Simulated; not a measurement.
System: CoF2, space group P4_2/mnm (No. 136), 6 atoms in the cell.

```cif
data_structure
_symmetry_space_group_name_H-M 'P 1'
_symmetry_Int_Tables_number 1
_cell_length_a 4.8017
_cell_length_b 4.8017
_cell_length_c 3.1564
_cell_angle_alpha 90.000
_cell_angle_beta 90.000
_cell_angle_gamma 90.000
_cell_volume 72.77
loop_
_atom_site_label
_atom_site_type_symbol
_atom_site_fract_x
_atom_site_fract_y
_atom_site_fract_z
_atom_site_occupancy
Co1 Co 0.00000 0.00000 0.00000 1
Co2 Co 0.50000 0.50000 0.50000 1
F1 F 0.30400 0.30400 0.00000 1
F2 F 0.69600 0.69600 0.00000 1
F3 F 0.80400 0.19600 0.50000 1
F4 F 0.19600 0.80400 0.50000 1
```

Computed with an electronic-structure code: DFT with r2SCAN, PAW plane waves, Ueff = 3.07 eV on Co d, spin-polarised, 4×4×6 k mesh, Fermi-Dirac smearing of 0.054 eV.

How will the Co d shell be filled?

Counting eigenvalues over 0.6 as filled, Co has 7 filled d states (d⁷), 5 up and 2 down, high spin; the eigenvalues sum to 7.2. The small eigenvalues come from mixing with neighbours' orbitals.

This magnetic state lies 4 meV an atom above the lowest one found. The structure was built from a prototype or by substitution, so it need not be a known phase.

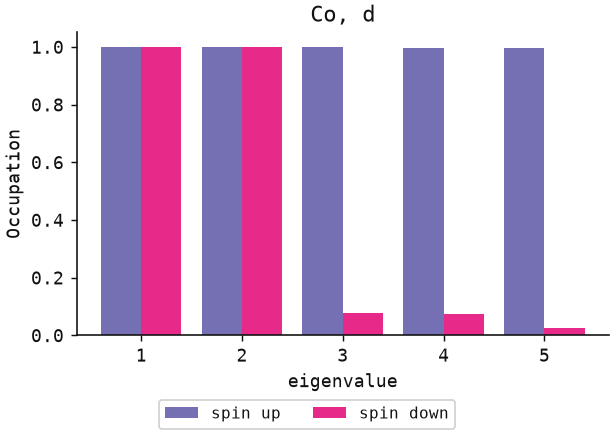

Eigenvalues of the local occupation matrix of the d shell (Löwdin-orthogonalised atomic projectors).

The run behind this (6 atoms in its input) took 77 s on one thread (processor not recorded). The program was a development build.
